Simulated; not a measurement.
**Geometry relaxation of Si16H (charge +1) (part 1 of 3)**

Si16H (defect cell, 17 atoms in the cell, total charge +1), computed with DFT PBE, scalar-relativistic, plane waves, PAW, no spin polarisation.

It belongs to a series of runs on one base structure; here: end point A relaxed. Figures and captions count atoms from 1; the log counts them from 0 in places.

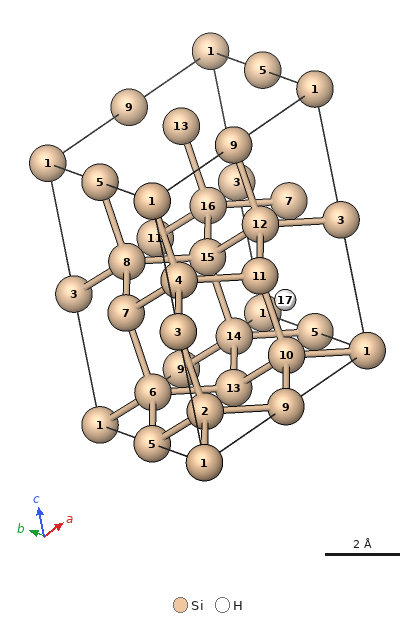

Figure 1. The starting structure (ball-and-stick view of the cell of the calculation, seen slightly off an axis; atoms are numbered from 1 in the order of the input).

### Input file
```yaml
crystal:
  lattice:
    - [0.0, 5.43, 5.43]
    - [5.43, 0.0, 5.43]
    - [5.43, 5.43, 0.0]
  atoms:
    - { symbol: Si, position: [0.0, 0.0, 0.0] }
    - { symbol: Si, position: [0.125, 0.125, 0.125] }
    - { symbol: Si, position: [0.0, 0.0, 0.5] }
    - { symbol: Si, position: [0.125, 0.125, 0.625] }
    - { symbol: Si, position: [0.0, 0.5, 0.0] }
    - { symbol: Si, position: [0.125, 0.625, 0.125] }
    - { symbol: Si, position: [0.0, 0.5, 0.5] }
    - { symbol: Si, position: [0.125, 0.625, 0.625] }
    - { symbol: Si, position: [0.5, 0.0, 0.0] }
    - { symbol: Si, position: [0.625, 0.125, 0.125] }
    - { symbol: Si, position: [0.5, 0.0, 0.5] }
    - { symbol: Si, position: [0.625, 0.125, 0.625] }
    - { symbol: Si, position: [0.5, 0.5, 0.0] }
    - { symbol: Si, position: [0.625, 0.625, 0.125] }
    - { symbol: Si, position: [0.5, 0.5, 0.5] }
    - { symbol: Si, position: [0.625, 0.625, 0.625] }
    - { symbol: H, position: [0.744987, 0.2542442, 0.2662769] }
total_charge: 1
basis:
  ecutwfc: 420.0
kpoints:
  mp_grid: { grid: [2, 2, 2] }
hamiltonian:
  xc: pbe
scf:
  occupations: { method: gaussian, width: 0.05 }
  lower_state_search: "off"
relax:
  f_tol: 0.03
  max_steps: 60
  adjacent_minimum: "off"
output:
  write_density: true
  write_potential: true
  elf: true
  volumetric_format: npy
```

Launch command:
```bash
dft run input.yaml --threads 1 --pin off --max-ram 3072MiB --backend cpu --events-out ev --progress --plain --runs-dir out
```

### Log
```
Engine: dft, aarch64-unknown-linux-gnu
Pseudopotentials: kind: paw
Pseudopotential: Si, paw, valence charge 4, recommended cutoff 420 eV (normal), Si.paw
Pseudopotential: H, paw, valence charge 1, recommended cutoff 420 eV (normal), H.paw
Functional definition: PBE
  parameter kappa = 0.804
  parameter beta = 0.06672455060314922
  exchange = pbe_x(kappa = kappa, mu = beta*pi^2/3)
  correlation = pbe_c(beta = beta)
Crystal: 17 atoms, lattice volume = 320.206 Å³
Basis set: ecut = 420 eV, 6231 PW (Γ), exchange–correlation on 108×108×108 points (8 copies of the dense FFT grid, shifted against one another)
Bands: 49, of which v1, the nominal top of the filled ones, is band 32 counted from 1 (31 counted from 0)
Symmetry: 1 space group operations
Space group: P1 (ITA 1), of the structure as read, at distance tolerance 6.8e-5 Å
k-points: 8
Non-local potential: Si, projectors of the file, l = 0: 2, l = 1: 2, l = 2: 2
Non-local potential: H, projectors of the file, l = 0: 2, l = 1: 1
PAW form: soft (Blöchl's): semilocal exchange-correlation on the pseudo side does not see the compensation charge
PAW one-centre angular grid: Si, 110 points (default); XC on 64 Gauss nodes
PAW one-centre angular grid: H, 110 points (default); XC on 64 Gauss nodes
Initial density: superposition of atomic densities (neutral atoms scaled as one to the charged cell's electrons: chi_scale 0, normalization atom), corrected by the library's trained network
Initial wavefunctions: pseudopotential atomic-orbital guess
Functional: x = pbe(κ = 0.804, μ = 0.2195149727645171), c = pbe(β = 0.06672455060314922)
SCF iter   1: F=—  HF=-10191.647669 eV  |F-HF|=—  |Δ(HF+E_count)|=         —  Δρ=8.24e-3  dr2=3.61e-1  ethr=1.77e-3  ⟨swp⟩=8.1  Hψ=1955  notcnv=0  defer=40
preconditioner: auto → Kerker (q_TF=auto, 2.086 Å⁻¹)  [metal: Δε(μ)=0.034 eV  Ē_g=7.979 eV  σ=0.050 eV  W_gap=0.37  n_scr=58 (ndim 8)  ℏωp=16.6 eV  f_vac=0.000  D(μ)=6.90/eV (n_scr^D=50)]
SCF iter   2: F=—  HF=-10191.566028 eV  |F-HF|=—  |Δ(HF+E_count)|=   8.16e-2  Δρ=3.58e-3  dr2=8.67e-2  ethr=5.64e-4  ⟨swp⟩=2.2  Hψ=526  notcnv=0  defer=48
SCF iter   3: F=—  HF=-10191.551438 eV  |F-HF|=—  |Δ(HF+E_count)|=   1.46e-2  Δρ=2.86e-3  dr2=4.08e-2  ethr=1.35e-4  ⟨swp⟩=2.4  Hψ=544  notcnv=0  defer=56
SCF iter   4: F=—  HF=-10191.548323 eV  |F-HF|=—  |Δ(HF+E_count)|=   3.12e-3  Δρ=9.22e-4  dr2=7.08e-3  ethr=6.38e-5  ⟨swp⟩=2.0  Hψ=474  notcnv=0  defer=63
SCF iter   5: F=—  HF=-10191.548184 eV  |F-HF|=—  |Δ(HF+E_count)|=   1.38e-4  Δρ=7.87e-4  dr2=4.89e-3  ethr=1.11e-5  ⟨swp⟩=1.0  Hψ=381  notcnv=0  defer=64
SCF iter   6: F=—  HF=-10191.547781 eV  |F-HF|=—  |Δ(HF+E_count)|=   4.03e-4  Δρ=4.52e-4  dr2=1.52e-3  ethr=7.64e-6  ⟨swp⟩=1.0  Hψ=321  notcnv=0  defer=64
SCF iter   7: F=—  HF=-10191.547612 eV  |F-HF|=—  |Δ(HF+E_count)|=   1.69e-4  Δρ=1.11e-4  dr2=8.82e-5  ethr=2.37e-6  ⟨swp⟩=1.4  Hψ=324  notcnv=0  defer=64
SCF iter   8: F=-10191.547604 eV  HF=-10191.547605 eV  |F-HF|=1.84e-7  |Δ(HF+E_count)|=   7.64e-6  Δρ=6.86e-6  dr2=3.29e-7  ethr=3.52e-8  ⟨swp⟩=10.1  Hψ=2650  notcnv=0
SCF 1 converged in 8 iterations: F = -10191.547604 eV  dr2 = 3.29e-7
  Residual-converged pass: ⟨swp⟩=1.0  Hψ=424  notcnv=0  max |occ|·‖R‖ = 6.9e-9 eV (tolerance 1.0e-8 eV)  dr2=3.29e-7  dr2_onsite=1.34e-9  max |Δocc| = 4.1e-10
  greatest PAW one-centre occupation: 0.639 electrons in one spin orbital (limit 2), on the Si atom at site 8 (counted from 0), in its partial waves of l = 0
relax step   1: F+E_penalty+E_count = -10191.54760437 eV  Δ(F+E_penalty+E_count) = +0.000e0 eV  max|allowed force component| = 3.919e-1 eV/Å  Δτ_max = 0.0000 Å  (8 SCF iters, dr2 threshold 2.25e-5 eV, accepted)
Initial density: handed on by an earlier stage of this run
Initial wavefunctions: those handed on with the density
iter 1 solved again at ethr=4.76e-5 eV; its pass at ethr=3.10e-3 eV (dr2=3.05e-2 eV) is discarded
SCF iter   1: F=—  HF=-10191.694575 eV  |F-HF|=—  |Δ(HF+E_count)|=         —  Δρ=2.68e-3  dr2=3.05e-2  ethr=4.76e-5  ⟨swp⟩=1.5  Hψ=1361  notcnv=0  defer=71
preconditioner: auto → Resta (q_TF=auto, 2.086 Å⁻¹)  ε∞=5.3  [insulator: Δε(μ)=0.057 eV  Ē_g=7.982 eV  σ=0.050 eV  W_gap=0.58  n_scr=58 (ndim 8)  ℏωp=16.6 eV  f_vac=0.000  D(μ)=4.36/eV (n_scr^D=14)  ε∞_Penn≈5.3]
SCF iter   2: F=—  HF=-10191.689339 eV  |F-HF|=—  |Δ(HF+E_count)|=   5.24e-3  Δρ=1.41e-3  dr2=6.68e-3  ethr=4.76e-5  ⟨swp⟩=1.5  Hψ=361  notcnv=0  defer=71
SCF iter   3: F=—  HF=-10191.688215 eV  |F-HF|=—  |Δ(HF+E_count)|=   1.12e-3  Δρ=2.87e-4  dr2=2.59e-4  ethr=1.04e-5  ⟨swp⟩=2.0  Hψ=578  notcnv=0  defer=71
SCF iter   4: F=—  HF=-10191.688217 eV  |F-HF|=—  |Δ(HF+E_count)|=   1.58e-6  Δρ=4.58e-5  dr2=1.21e-5  ethr=4.05e-7  ⟨swp⟩=2.5  Hψ=514  notcnv=0  defer=71
SCF iter   5: F=-10191.688220 eV  HF=-10191.688219 eV  |F-HF|=4.11e-7  |Δ(HF+E_count)|=   2.58e-6  Δρ=1.65e-5  dr2=1.02e-6  ethr=1.50e-8  ⟨swp⟩=10.0  Hψ=2480  notcnv=0
SCF 2 converged in 5 iterations: F = -10191.688220 eV  dr2 = 1.02e-6
relax step   2: F+E_penalty+E_count = -10191.68821952 eV  Δ(F+E_penalty+E_count) = -1.406e-1 eV  max|allowed force component| = 5.998e-1 eV/Å  Δτ_max = 0.1955 Å  (5 SCF iters, dr2 threshold 9.60e-6 eV, accepted)
SCF iter   1: F=—  HF=-10191.843283 eV  |F-HF|=—  |Δ(HF+E_count)|=         —  Δρ=2.51e-3  dr2=1.95e-2  ethr=4.63e-4  ⟨swp⟩=4.9  Hψ=1034  notcnv=0  defer=71
preconditioner: auto → Resta (q_TF=auto, 2.086 Å⁻¹)  ε∞=5.3  [insulator: Δε(μ)=0.067 eV  Ē_g=7.997 eV  σ=0.050 eV  W_gap=0.66  n_scr=58 (ndim 8)  ℏωp=16.6 eV  f_vac=0.000  D(μ)=3.71/eV (n_scr^D=14)  ε∞_Penn≈5.3]
SCF iter   2: F=—  HF=-10191.840001 eV  |F-HF|=—  |Δ(HF+E_count)|=   3.28e-3  Δρ=1.35e-3  dr2=5.14e-3  ethr=3.05e-5  ⟨swp⟩=1.5  Hψ=472  notcnv=0  defer=71
SCF iter   3: F=—  HF=-10191.839131 eV  |F-HF|=—  |Δ(HF+E_count)|=   8.71e-4  Δρ=1.78e-4  dr2=1.04e-4  ethr=8.03e-6  ⟨swp⟩=2.5  Hψ=565  notcnv=0  defer=71
SCF iter   4: F=-10191.839132 eV  HF=-10191.839130 eV  |F-HF|=1.30e-6  |Δ(HF+E_count)|=   4.20e-7  Δρ=3.44e-5  dr2=4.70e-6  ethr=3.51e-8  ⟨swp⟩=8.8  Hψ=2717  notcnv=0
SCF 3 converged in 4 iterations: F = -10191.839132 eV  dr2 = 4.70e-6
relax step   3: F+E_penalty+E_count = -10191.83913165 eV  Δ(F+E_penalty+E_count) = -1.509e-1 eV  max|allowed force component| = 6.547e-1 eV/Å  Δτ_max = 0.1949 Å  (4 SCF iters, dr2 threshold 2.25e-5 eV, accepted)
SCF iter   1: F=—  HF=-10191.987961 eV  |F-HF|=—  |Δ(HF+E_count)|=         —  Δρ=3.10e-3  dr2=2.72e-2  ethr=3.05e-4  ⟨swp⟩=6.4  Hψ=1057  notcnv=0  defer=71
preconditioner: auto → Kerker (q_TF=auto, 2.086 Å⁻¹)  [metal: Δε(μ)=0.011 eV  Ē_g=8.015 eV  σ=0.050 eV  W_gap=0.12  n_scr=58 (ndim 8)  ℏωp=16.6 eV  f_vac=0.000  D(μ)=6.26/eV (n_scr^D=26)]
SCF iter   2: F=—  HF=-10191.984247 eV  |F-HF|=—  |Δ(HF+E_count)|=   3.71e-3  Δρ=1.76e-3  dr2=9.18e-3  ethr=4.26e-5  ⟨swp⟩=1.5  Hψ=468  notcnv=0  defer=67
SCF iter   3: F=—  HF=-10191.982490 eV  |F-HF|=—  |Δ(HF+E_count)|=   1.76e-3  Δρ=1.84e-4  dr2=2.25e-4  ethr=1.43e-5  ⟨swp⟩=2.2  Hψ=523  notcnv=0  defer=67
SCF iter   4: F=-10191.982497 eV  HF=-10191.982497 eV  |F-HF|=5.66e-7  |Δ(HF+E_count)|=   6.64e-6  Δρ=5.79e-5  dr2=2.07e-5  ethr=1.56e-7  ⟨swp⟩=8.9  Hψ=2903  notcnv=0
[...]
relax step   4: F+E_penalty+E_count = -10191.98249747 eV  Δ(F+E_penalty+E_count) = -1.434e-1 eV  max|allowed force component| = 6.333e-1 eV/Å  Δτ_max = 0.1950 Å  (4 SCF iters, dr2 threshold 1.00e-4 eV, accepted)
preconditioner: auto → Resta (q_TF=auto, 2.086 Å⁻¹)  ε∞=5.3  [insulator: Δε(μ)=0.261 eV  Ē_g=8.033 eV  σ=0.050 eV  W_gap=0.50  n_scr=58 (ndim 8)  ℏωp=16.6 eV  f_vac=0.000  D(μ)=7.99/eV (n_scr^D=58)  ε∞_Penn≈5.3]
  Residual-converged pass: ⟨swp⟩=1.0  Hψ=424  notcnv=0  max |occ|·‖R‖ = 6.9e-9 eV (tolerance 1.0e-8 eV)  dr2=4.83e-6  dr2_onsite=2.81e-8  max |Δocc| = 3.4e-10
  greatest PAW one-centre occupation: 0.637 electrons in one spin orbital (limit 2), on the Si atom at site 8 (counted from 0), in its partial waves of l = 0
relax step   5: F+E_penalty+E_count = -10192.12744201 eV  Δ(F+E_penalty+E_count) = -1.449e-1 eV  max|allowed force component| = 5.118e-1 eV/Å  Δτ_max = 0.1953 Å  (5 SCF iters, dr2 threshold 1.00e-4 eV, accepted)
preconditioner: auto → Kerker (q_TF=auto, 2.086 Å⁻¹)  [metal: Δε(μ)=0.035 eV  Ē_g=8.052 eV  σ=0.050 eV  W_gap=0.37  n_scr=58 (ndim 8)  ℏωp=16.6 eV  f_vac=0.000  D(μ)=6.36/eV (n_scr^D=26)]
  greatest PAW one-centre occupation: 0.633 electrons in one spin orbital (limit 2), on the Si atom at site 8 (counted from 0), in its partial waves of l = 0
relax step   6: F+E_penalty+E_count = -10192.23429899 eV  Δ(F+E_penalty+E_count) = -1.069e-1 eV  max|allowed force component| = 5.092e-1 eV/Å  Δτ_max = 0.1958 Å  (5 SCF iters, dr2 threshold 1.00e-4 eV, accepted)
preconditioner: auto → Resta (q_TF=auto, 2.086 Å⁻¹)  ε∞=5.2  [insulator: Δε(μ)=0.367 eV  Ē_g=8.060 eV  σ=0.050 eV  W_gap=1.00  n_scr=58 (ndim 8)  ℏωp=16.6 eV  f_vac=0.000  D(μ)=0.00/eV (n_scr^D=0)  ε∞_Penn≈5.2]
  greatest PAW one-centre occupation: 0.630 electrons in one spin orbital (limit 2), on the Si atom at site 11 (counted from 0), in its partial waves of l = 0
relax step   7: F+E_penalty+E_count = -10192.35878575 eV  Δ(F+E_penalty+E_count) = -1.245e-1 eV  max|allowed force component| = 5.338e-1 eV/Å  Δτ_max = 0.1787 Å  (5 SCF iters, dr2 threshold 1.00e-4 eV, accepted)
preconditioner: auto → Resta (q_TF=auto, 2.086 Å⁻¹)  ε∞=5.2  [insulator: Δε(μ)=0.387 eV  Ē_g=8.067 eV  σ=0.050 eV  W_gap=1.00  n_scr=58 (ndim 8)  ℏωp=16.6 eV  f_vac=0.000  D(μ)=0.00/eV (n_scr^D=0)  ε∞_Penn≈5.2]
  greatest PAW one-centre occupation: 0.635 electrons in one spin orbital (limit 2), on the Si atom at site 11 (counted from 0), in its partial waves of l = 0
relax step   8: F+E_penalty+E_count = -10192.54981356 eV  Δ(F+E_penalty+E_count) = -1.910e-1 eV  max|allowed force component| = 4.367e-1 eV/Å  Δτ_max = 0.1948 Å  (4 SCF iters, dr2 threshold 1.00e-4 eV, accepted)
preconditioner: auto → Resta (q_TF=auto, 2.086 Å⁻¹)  ε∞=5.2  [insulator: Δε(μ)=0.151 eV  Ē_g=8.065 eV  σ=0.050 eV  W_gap=0.97  n_scr=58 (ndim 8)  ℏωp=16.6 eV  f_vac=0.000  D(μ)=0.65/eV (n_scr^D=0)  ε∞_Penn≈5.2]
  greatest PAW one-centre occupation: 0.643 electrons in one spin orbital (limit 2), on the Si atom at site 14 (counted from 0), in its partial waves of l = 0
relax step   9: F+E_penalty+E_count = -10192.60779041 eV  Δ(F+E_penalty+E_count) = -5.798e-2 eV  max|allowed force component| = 4.439e-1 eV/Å  Δτ_max = 0.1954 Å  (4 SCF iters, dr2 threshold 1.00e-4 eV, accepted)
preconditioner: auto → Resta (q_TF=auto, 2.086 Å⁻¹)  ε∞=5.2  [insulator: Δε(μ)=0.192 eV  Ē_g=8.067 eV  σ=0.050 eV  W_gap=0.99  n_scr=58 (ndim 8)  ℏωp=16.6 eV  f_vac=0.000  D(μ)=0.16/eV (n_scr^D=0)  ε∞_Penn≈5.2]
  greatest PAW one-centre occupation: 0.641 electrons in one spin orbital (limit 2), on the Si atom at site 14 (counted from 0), in its partial waves of l = 0
relax step  10: F+E_penalty+E_count = -10192.63513175 eV  Δ(F+E_penalty+E_count) = -2.734e-2 eV  max|allowed force component| = 1.832e-1 eV/Å  Δτ_max = 0.2000 Å  (4 SCF iters, dr2 threshold 1.00e-4 eV, accepted)
preconditioner: auto → Resta (q_TF=auto, 2.086 Å⁻¹)  ε∞=5.2  [insulator: Δε(μ)=0.188 eV  Ē_g=8.069 eV  σ=0.050 eV  W_gap=0.99  n_scr=58 (ndim 8)  ℏωp=16.6 eV  f_vac=0.000  D(μ)=0.19/eV (n_scr^D=0)  ε∞_Penn≈5.2]
  Residual-converged pass: ⟨swp⟩=1.1  Hψ=425  notcnv=0  max |occ|·‖R‖ = 7.0e-9 eV (tolerance 1.0e-8 eV)  dr2=2.92e-6  dr2_onsite=1.32e-8  max |Δocc| = 2.3e-15
relax step  11: F+E_penalty+E_count = -10192.64250950 eV  Δ(F+E_penalty+E_count) = -7.378e-3 eV  max|allowed force component| = 6.777e-2 eV/Å  Δτ_max = 0.0481 Å  (4 SCF iters, dr2 threshold 5.72e-6 eV, accepted)
preconditioner: auto → Resta (q_TF=auto, 2.086 Å⁻¹)  ε∞=5.2  [insulator: Δε(μ)=0.176 eV  Ē_g=8.068 eV  σ=0.050 eV  W_gap=0.99  n_scr=58 (ndim 8)  ℏωp=16.6 eV  f_vac=0.000  D(μ)=0.30/eV (n_scr^D=0)  ε∞_Penn≈5.2]
relax step  12: F+E_penalty+E_count = -10192.64311763 eV  Δ(F+E_penalty+E_count) = -6.081e-4 eV  max|allowed force component| = 9.758e-3 eV/Å  Δτ_max = 0.0092 Å  (5 SCF iters, accepted)
```

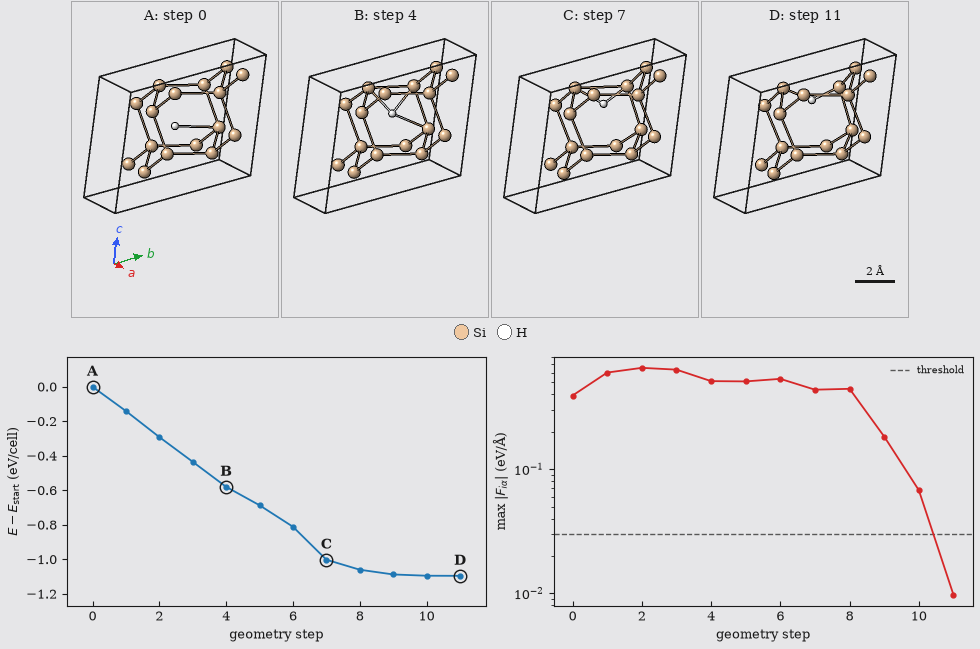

Figure 2. Frames of the relaxation (ball-and-stick view of the cell of the calculation (origin shifted), seen slightly off an axis) above the curves, on which the letters mark them (the first geometry is step 0 here and step 1 in the log).

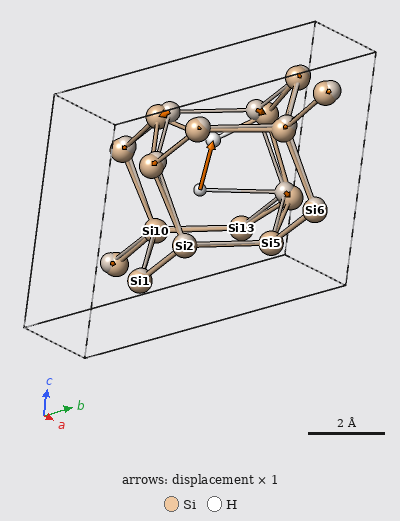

Figure 3. Start (faint) and end (solid) with the displacements as orange arrows, at true length (ball-and-stick view of the cell of the calculation (origin shifted), seen slightly off an axis). The energy falls by 1.096 eV per cell of the calculation in 11 geometry steps. The largest force component goes from 0.39 to 0.0098 eV/Å. The atom that moves furthest is H17 (1.38 Å). By element the largest moves are H 1.38 Å, Si 0.34 Å. The cell stays as it was. Among the contacts that change: Si15–H17 2.604 → 1.606 Å, Si12–H17 2.250 → 1.607 Å, Si12–Si15 2.351 → 2.941 Å, Si14–H17 2.328 → 2.675 Å. New near contacts form: Si12–H17 (2.25 → 1.61 Å), Si15–H17 (2.60 → 1.61 Å). Among the angles that change: Si12–Si9–Si14 109.5° → 95.2°, Si3–Si8–Si15 109.5° → 96.8°, Si11–Si16–Si15 109.5° → 98.2°. (Atoms are counted from 1 in the order of the input.)

```
NSCF: frozen V_eff on 8 k-points
the band table was solved once a step of the walk had ended and its energy, with any forces and stress, was formed, with the checks that follow a solve (2542 applications of the Hamiltonian). They found nothing against the state; the energy, forces and stress were not computed again (output.eigenvalues in the input reference)
Free energy (F): -10192.643118 eV
Harris-Foulkes:  -10192.643118 eV  (|F-HF|=5.13e-9)
Internal energy: -10192.642783 eV  (E = F + TS)
E sigma→0 (E₀):  -10192.642950 eV
Entropy (-TS):   -0.000335 eV (-0.020 meV/atom)
Fermi energy:    6.310718 eV
--- Per-component energies (eV) ---
[...]
  E_band       = 73.562664
  E_kinetic    = 656.648465
  E_local      = -454.972068  (includes V_loc(G=0)·N_el)
  E_nonlocal   = 414.633509
  E_hartree    = 124.313843
  E_xc         = -884.876968
  E_vxc        = -750.424312  (∫ρ·V_xc dr)
  E_paw        = -8205.705813  (= ΣΔE_a)
  E_vpaw       = -40.949251  (= ΣTr[D̂ρ^β])
  E_aug_tail   = -0.001176  (compensation charges beyond the density's cutoff)
  E_ewald      = -1842.682575
  E_smearing   = -0.000335  (= −TS)
  E_closure    = -0.000000  (closes the sum)
  E_deformation_potential = 12.670618  (in the stress; not in F)
  Σ components = -10192.643118   (vs F -10192.643118, Δ=0.00e0)
--- Forces (eV/Å), atoms counted from 1 ---
  atom   1  Si     0.00359989    -0.00487688     0.00109533
  atom   2  Si     0.00019479     0.00181688    -0.00121493
  atom   3  Si    -0.00094093    -0.00181549    -0.00633709
  atom   4  Si    -0.00252299     0.00266343    -0.00002554
  atom   5  Si    -0.00042556    -0.00722642     0.00217768
  atom   6  Si    -0.00183841     0.00304289    -0.00211911
  atom   7  Si     0.00270213    -0.00056615     0.00208440
  atom   8  Si    -0.00179757     0.00315126     0.00688947
  atom   9  Si    -0.00030720     0.00538767     0.00156294
  atom  10  Si     0.00215779     0.00043251    -0.00120027
  atom  11  Si    -0.00147599     0.00323794     0.00706194
  atom  12  Si     0.00765634    -0.00703763     0.00250173
  atom  13  Si    -0.00173378     0.00118786     0.00122040
  atom  14  Si    -0.00501838     0.00596586    -0.00710074
  atom  15  Si    -0.00720249     0.00494227    -0.00975691
  atom  16  Si     0.00095408    -0.00563859    -0.00140865
  atom  17  H      0.00597533    -0.00467826     0.00458000
  max |Σ_I F_I| component: 2.29e-5 eV/Å
--- Band table (eV; the first three rows and the last of 8) ---
  k-point 0: bands = ["-5.8162", "-3.8265", "-3.4040", "-3.3301", "-3.3285", "-2.0996", "-1.8303", "-1.5442", "-1.5408", "-1.4692", "-1.4571", "-0.9205", "-0.8231", "-0.5964", "-0.5814", "2.4560", "3.3490", "3.3918", "3.5236", "3.5248", "3.5421", "4.4918", "4.9048", "4.9375", "5.0475", "5.0841", "5.1779", "5.1831", "5.1999", "6.0548", "6.2072", "6.2192", "6.3984", "6.6698", "7.0545", "7.0730", "7.2296", "7.2352", "7.6544", "7.7941", "7.9123", "7.9220", "8.6681", "8.8719", "8.9532", "9.4024", "9.5117", "9.5346", "9.5887"]
  k-point 1: bands = ["-5.1962", "-4.8408", "-3.4723", "-3.2204", "-2.9974", "-2.9230", "-2.8783", "-2.8666", "-0.8082", "-0.3102", "-0.1041", "-0.0788", "-0.0403", "0.0030", "1.8245", "2.3457", "2.4372", "2.6354", "2.7404", "2.8067", "2.8217", "2.8376", "3.5342", "3.9670", "4.1103", "4.1295", "4.1796", "4.2185", "5.2867", "5.3765", "5.5401", "5.5907", "7.0602", "7.6194", "7.8112", "7.8973", "7.9176", "8.0754", "8.2034", "8.3506", "9.5493", "9.7923", "9.8484", "10.0754", "10.2924", "10.5012", "10.6706", "10.7580", "10.8189"]
```

Run time: the PBE relaxation behind this (17 atoms in its input) took 2.3 min of wall time on one thread of Arm Neoverse N1, with a peak memory of 0.56 GiB. The host was shared with other jobs. The program was a development build.
